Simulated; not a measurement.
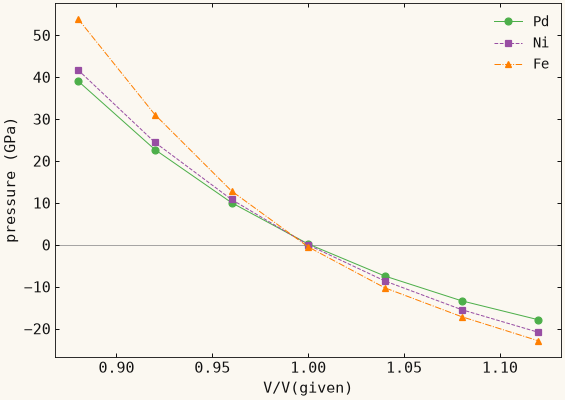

The figure shows the pressure against V/V(given), with one curve for each element, for Fe, Ni and Pd (all in space group P6/mmm (No. 191)).

Method: plane-wave DFT, scalar-relativistic PAW made under PBE with cores redone for the functional, no dispersion; the given relaxed cell is scaled uniformly, energy at zero smearing counts from the unscaled cell, pressure at the given Fermi-Dirac smearing is positive in compression. Level: LDA, spin-polarised.

- wave cutoff: 420 eV
- smearing width: 0.05 eV

Settings that differ: Pd: k mesh 9×9×14; Ni: k mesh 11×11×15; Fe: k mesh 11×11×15; V(given) differs: Pd 14.45 Å³/atom, Ni 10.23 Å³/atom, Fe 9.78 Å³/atom.

The numbers behind the figure:

Pd:
| V/V(given) | pressure (GPa) |
| --- | --- |
| 0.88 | 39.03 |
| 0.92 | 22.71 |
| 0.96 | 10.03 |
| 1.00 | 0.17 |
| 1.04 | −7.48 |
| 1.08 | −13.38 |
| 1.12 | −17.90 |

Ni:
| V/V(given) | pressure (GPa) |
| --- | --- |
| 0.88 | 41.68 |
| 0.92 | 24.42 |
| 0.96 | 10.79 |
| 1.00 | −0.04 |
| 1.04 | −8.65 |
| 1.08 | −15.49 |
| 1.12 | −20.89 |

Fe:
| V/V(given) | pressure (GPa) |
| --- | --- |
| 0.88 | 53.86 |
| 0.92 | 31.05 |
| 0.96 | 12.82 |
| 1.00 | −0.52 |
| 1.04 | −10.29 |
| 1.08 | −17.17 |
| 1.12 | −22.92 |

Limits of the calculation: search for a lower magnetic state is off.

Cost: 21 timed runs behind this (inputs of 3 atoms) needed 9.9 to 26 s of wall time each (median 18 s), on 2 threads of Arm Neoverse V1 or Arm Neoverse V2 (where recorded). Launch command of the longest: `dft run input.yaml --threads 2 --pin off --max-ram 5120MiB --backend cpu --events-out ev --progress --plain --runs-dir out`. Some hosts were shared, so the times are rough. The program was a development build.
